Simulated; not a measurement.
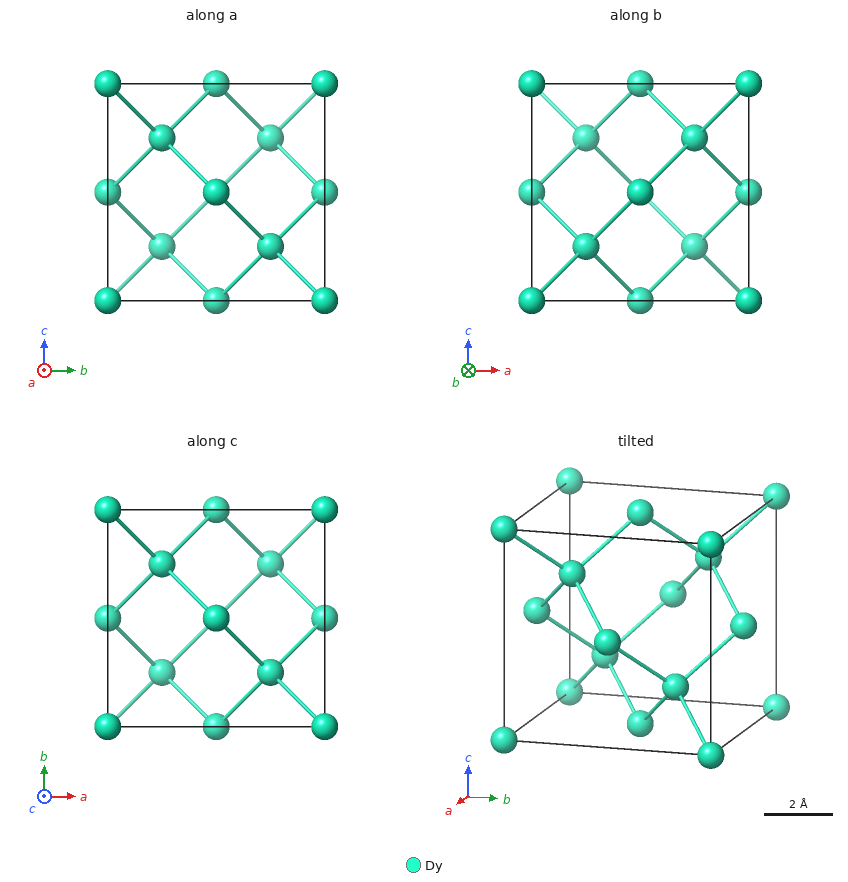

The crystal in a ball-and-stick representation, seen along the a axis, along the b axis, along the c axis and slightly off an axis. One conventional unit cell is framed, with atoms on its boundary repeated.

Lattice parameters: a = 6.3849 Å, b = 6.3849 Å, c = 6.3849 Å, α = 90.000°, β = 90.000°, γ = 90.000°.

Transcribe the picture into a CIF in P1 with every atom of the cell.

```cif
data_structure
_symmetry_space_group_name_H-M 'P 1'
_symmetry_Int_Tables_number 1
_cell_length_a 6.3849
_cell_length_b 6.3849
_cell_length_c 6.3849
_cell_angle_alpha 90.000
_cell_angle_beta 90.000
_cell_angle_gamma 90.000
_cell_volume 260.29
loop_
_atom_site_label
_atom_site_type_symbol
_atom_site_fract_x
_atom_site_fract_y
_atom_site_fract_z
_atom_site_occupancy
Dy1 Dy 0.0000 0.0000 0.0000 1
Dy2 Dy 0.2500 0.7500 0.7500 1
Dy3 Dy 0.0000 0.5000 0.5000 1
Dy4 Dy 0.2500 0.2500 0.2500 1
Dy5 Dy 0.5000 0.0000 0.5000 1
Dy6 Dy 0.7500 0.7500 0.2500 1
Dy7 Dy 0.5000 0.5000 0.0000 1
Dy8 Dy 0.7500 0.2500 0.7500 1
```

The starting point was a structure type filled with this element by a generator (whether the element takes this form wasn't checked). The cell was then strained or its atoms displaced on purpose. An electronic-structure calculation with the program was run on it.

The run behind this (2 atoms in its input) took 73 s of wall time on one thread (processor not recorded). The program was a development build.
